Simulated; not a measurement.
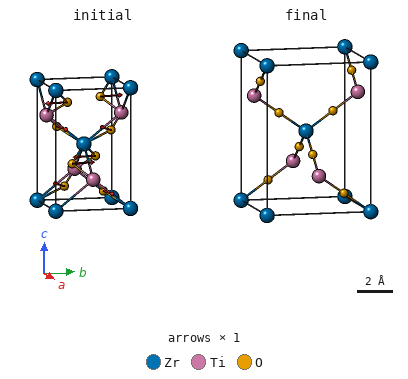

The structure of a crystal of ZrTiO₄ (built on the InPS4-82 type type) before (left) and after (right) a relaxation, at one scale. The red arrows give the displacements (the part carried along by the change of the cell is left out), at their true length.

Style: ball-and-stick. Shown: the conventional cell (2 times the calculation's cell), slightly off an axis. Lengths and directions refer to the drawn axes.

Level of theory: DFT, PBEsol, plane waves, PAW.

Input file:
```yaml
crystal:
  lattice:
    - [-2.20939774, 2.20939774, 3.50259764]
    - [2.20939774, -2.20939774, 3.50259764]
    - [2.20939774, 2.20939774, -3.50259764]
  atoms:
    - { symbol: Zr, position: [0.0, 0.0, 0.0] }
    - { symbol: Ti, position: [0.75, 0.25, 0.5] }
    - { symbol: O, position: [0.10132626, 0.56363308, 0.92688722] }
    - { symbol: O, position: [0.63674586, 0.17443904, 0.07311278] }
    - { symbol: O, position: [0.82556096, 0.89867374, 0.46230682] }
    - { symbol: O, position: [0.43636692, 0.36325414, 0.53769318] }
kpoints:
  mp_grid: { grid: [6, 6, 6] }
hamiltonian:
  xc: pbesol
scf:
  occupations: { method: fermi_dirac, width: 0.03 }
relax:
  f_tol: 0.01
  cell: {}
  max_steps: 120
```

Command:
```bash
dft run input.yaml --threads 2 --pin off --max-ram 2211MiB --backend cpu --events-out ev --progress --plain --runs-dir out
```

### What changed between the two?

Over 27 accepted moves (35 points after the start) the energy falls by 1223 meV per atom. The largest force component goes from 7.2 to 0.00029 eV/Å. Pressure: 77.92 GPa at the start and 0.00 GPa at the end. The line search rejected the trial steps at points 24, 26 of the run, counted from 0. At 6 points the geometry stayed and the basis and grid were re-selected for the new cell (energy shift of 104 meV per atom at most each time). The largest moves relative to the cell, 1.45 Å, are those of O3, O4, O5 and O6. O3 goes roughly along [1 −3 0]. Zr and Ti stay in place. The volume changes by +138.7 %, with a = b 4.419 → 6.133 Å (+38.8 %), c 7.005 → 8.682 Å (+23.9 %). Near-neighbour distances that change, for instance: Zr1–Ti2 2.819 → 3.757 Å, Ti2–O3 1.577 → 1.806 Å, Zr1–O3 1.928 → 1.951 Å. Among the angles between lasting bonds that change: Zr1–O5–Ti2 106.7° → 179.8°, O3–Zr1–O4 123.2° → 109.4°, O3–Ti2–O4 116.2° → 109.4°. The space group (tolerance 0.01 Å) goes from I-4 (No. 82) to F-43m (No. 216). The run took 3 min on 2 threads of Arm Neoverse V2, on a shared host, peak memory 0.5 GiB.
